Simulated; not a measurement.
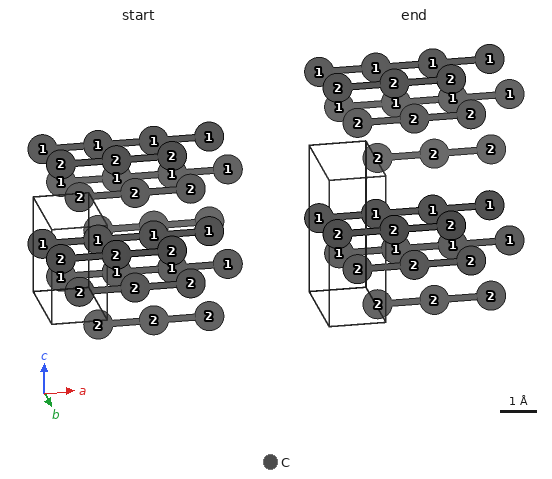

The structure of a crystal of C (a generated structure, set up in Pmmn) (coarse preliminary run) before (left) and after (right) a relaxation, at one scale.

The picture is a ball-and-stick view of the cell of the calculation, repeated 3 × 2 × 2 with one cell outlined, seen from a free direction.

These are results of DFT PBE, scalar-relativistic, plane waves, PAW, not measurements.

The input:
```yaml
crystal:
  lattice:
    - [1.57750787, 0.0, 0.0]
    - [0.0, 2.54778793, 0.0]
    - [0.0, 0.0, 2.82551315]
  atoms:
    - { symbol: C, position: [0.0, 0.5, 0.67808527] }
    - { symbol: C, position: [0.5, 0.0, 0.32191473] }
basis:
  ecutwfc: 420
kpoints:
  mp_grid: { grid: [10, 6, 6] }
hamiltonian:
  xc: pbe
scf:
  occupations: { method: gaussian, width: 0.1 }
  lower_state_search: "off"
output:
  forces: true
  stress: true
  eigenvalues: true
relax:
  adjacent_minimum: "off"
  f_tol: 0.04
  max_steps: 70
  cell: { stress_tol: 0.4 }
```

Command:
```bash
dft run input.yaml --threads 1 --pin off --max-ram 2560MiB --backend cpu --events-out ev --progress --plain --runs-dir out
```

### Summarise the run.

The largest moves relative to the cell, 0.25 Å, are those of C1 and C2. C1 goes along −c. Cell: a 1.578 → 1.613 Å (+2.2 %), b 2.548 → 2.730 Å (+7.1 %), c 2.826 → 4.369 Å (+54.6 %). Volume +69.4 %. Among the contacts that change: C1–C1 1.578 → 1.613 Å. The space group stays Pmmn (No. 59). After 19 accepted moves (24 points after the start) the energy has fallen by 398 meV per atom. Largest force component: 0.3 eV/Å at the start, 0.0068 eV/Å at the end. The pressure goes from 54.80 to 0.14 GPa. The SCF was repeated 5 times at an unchanged geometry on a basis and grid sized afresh for the cell, which shifted the energy by 46.7 meV per atom at most. The run took 61 s on 1 thread of Intel(R) Xeon(R) Processor @ 2.50GHz (Skylake/Cascade Lake) (shared host), peak memory 0.3 GiB.

Limits of the set-up: the k-point mesh may be coarse for a cell with partly filled bands; without a dispersion correction the spacing of layers or molecules that only dispersion holds together is unreliable.
